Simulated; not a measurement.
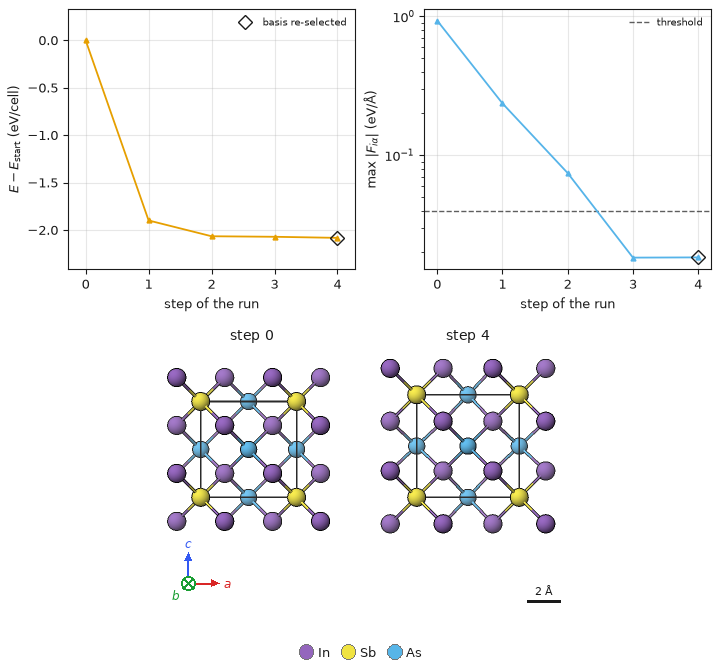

First and last geometry of a relaxation of solid In4SbAs3 (a generated structure, set up in P-43m) (coarse preliminary run), with the history of the run. Style: ball-and-stick. Shown: the cell of the calculation, along the b axis.

The calculation used an electronic-structure code, DFT PBE, scalar-relativistic, plane waves, PAW. Settings: plane-wave cutoff 420 eV; k-point mesh 4 × 4 × 4; occupations gaussian; smearing width 0.1 eV; no spin polarisation; cell and atoms relaxed; force threshold 0.04 eV/Å; at most 70 steps.

Did the run converge, and what did it change?

Answer. It converged. The largest moves relative to the cell, 0.085 Å, are those of In atoms. As and Sb stay in place. Cell: a = b = c 5.884 → 6.296 Å (+7.0 %). Volume +22.5 %. Some distances before and after: In–Sb 2.548 → 2.811 Å, As–In 2.548 → 2.699 Å. Bond angles that change, for instance: In–As–In 109.5° → 106.1°. The space group stays P-43m (No. 215). The energy falls by 2.082 eV per cell of the calculation in 3 accepted moves (4 points after the start). Largest force component: 0.93 eV/Å at the start, 0.018 eV/Å at the end. The pressure goes from 15.56 to 0.14 GPa. The SCF was repeated once at an unchanged geometry on a basis and grid sized afresh for the cell, which shifted the energy by 11.5 meV per cell of the calculation at most.

The PBE cell relaxation behind this (8 atoms in its input) took 85 s of wall time on one thread of Intel Xeon at 2.7 GHz, with a peak memory of 0.55 GiB. Command: `dft run input.yaml --threads 1 --pin off --max-ram 2560MiB --backend cpu --events-out ev --progress --plain --runs-dir out`. The host was shared, so the time is rough. The program was a development build.
